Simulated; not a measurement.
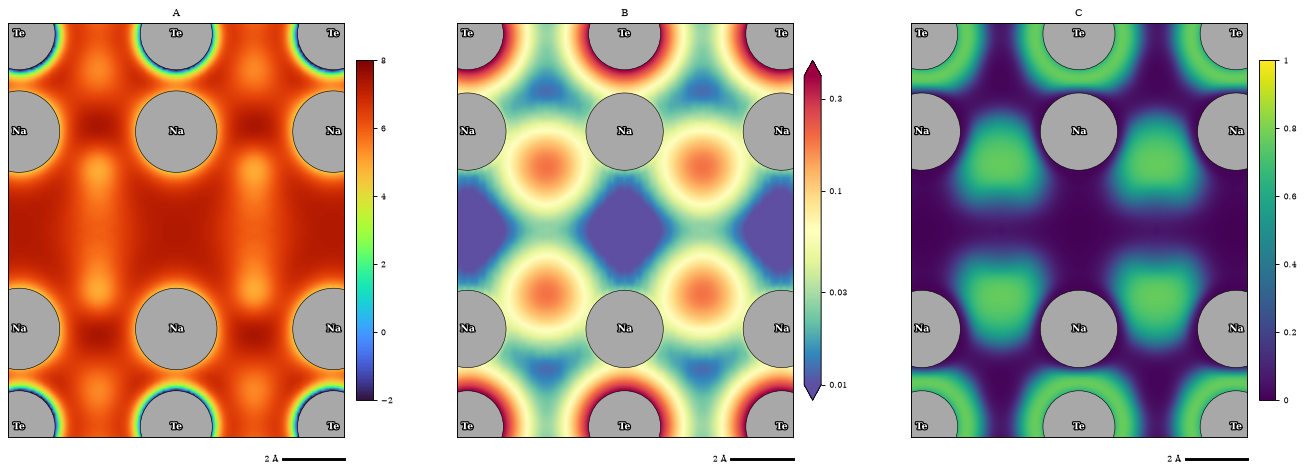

Na₂Te: 3 fields on the (100) plane of the conventional cell, with unlabelled colour scales. Grey discs cover the atomic cores.

Space group R-3m; started from the antifluorite prototype, which need not be the ambient phase; changed on purpose from its base cell (shear 111 strain +2.0%).

Method: DFT, PBE, plane waves, PAW.

Which field does each panel show? The fields are: electron localisation function, electrostatic potential energy of an electron and valence pseudo-density.

Panel A: electrostatic potential energy of an electron (low next to the atoms, rising into the space between them). Panel B: valence pseudo-density. Panel C: electron localisation function.

Run time: the PBE single point behind this (3 atoms in its input) took 2.3 s (wall time) on 4 threads of Arm Neoverse N1, with a peak memory of 0.4 GiB. The host was shared, and the program was a development build.
